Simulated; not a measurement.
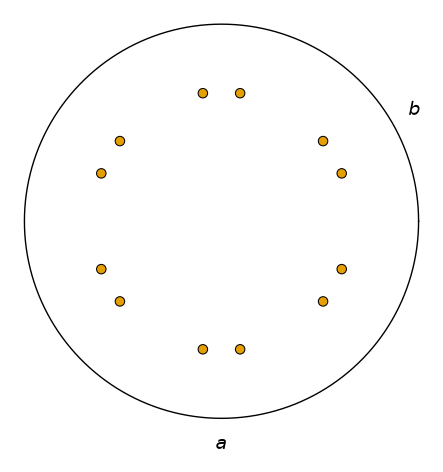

Stereographic projection: filled dots lie in the upper hemisphere, open rings in the lower. The c axis points at the viewer. The poles are all faces of one general form. Computed from the symmetry operations of a computed or model structure of composition YGeAu, which need not be its known form.

**Which point group is this?**

6mm (C6v), order 12, hexagonal system: one sixfold axis, six mirror planes.

**Can such a crystal be piezoelectric, pyroelectric or chiral?**

It is not centrosymmetric; polar, so pyroelectricity and piezoelectricity are allowed; it is not chiral.

Cost: the run behind this (6 atoms in its input) took 2.3 min of wall time on 2 threads of Arm Neoverse V2. The host was shared, so the time is rough. The program was a development build.
